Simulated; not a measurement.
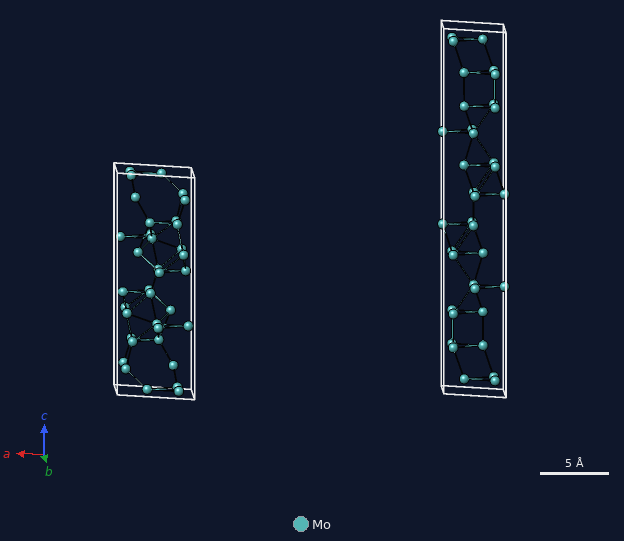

Two geometries of solid Mo (built on the alpha-boron_166 type) (coarse preliminary run), drawn at one scale. One is the start of a relaxation, the other its converged end. A ball-and-stick model of the conventional cell (3 times the calculation's cell), seen from a free direction. Lengths and directions refer to the drawn axes.

Theory: DFT PBEsol, scalar-relativistic, plane waves, PAW. Set-up: plane-wave cutoff 420 eV; k-point mesh 3 × 3 × 3; occupations gaussian; smearing width 0.1 eV; no spin polarisation; cell and atoms relaxed; force threshold 0.04 eV/Å; at most 70 steps.

Which of the two is the end point?

Answer. The right one is the relaxed one. Case: alpha-boron type (R-3m, No. 166). The largest moves relative to the cell, 0.53 Å, are those of Mo atoms. The drawn cell changes as follows: a = b 6.502 → 5.234 Å (−19.5 %), c 16.632 → 27.385 Å (+64.7 %); the volume changes by +6.7 %. Some distances before and after: Mo–Mo 2.380 → 4.408 Å, Mo–Mo 4.183 → 2.631 Å, Mo–Mo 3.840 → 2.638 Å, Mo–Mo 2.360 → 2.690 Å. New near contacts form: Mo–Mo (3.84 → 2.64 Å), Mo–Mo (4.18 → 2.63 Å). Near contacts open: Mo–Mo (2.38 → 4.41 Å). Among the angles between lasting bonds that change: Mo–Mo–Mo 60.1° → 110.9°, Mo–Mo–Mo 108.9° → 58.7°, Mo–Mo–Mo 107.0° → 59.4°. The space group stays R-3m (No. 166). Over 25 accepted moves (32 points after the start) the energy falls by 1463 meV per atom. Largest force component: 6.2 eV/Å at the start, 0.028 eV/Å at the end. Pressure: 62.33 GPa at the start and 0.38 GPa at the end. The line search rejected the trial steps at points 8, 13, 24, 25 of the run, counted from 0. The SCF was repeated 3 times at an unchanged geometry on a basis and grid sized afresh for the cell, which shifted the energy by 36.8 meV per atom at most.

Time and hardware: the PBEsol cell relaxation behind this (12 atoms in its input) took 75 s of wall time on 4 threads (processor not recorded). The program was a development build.
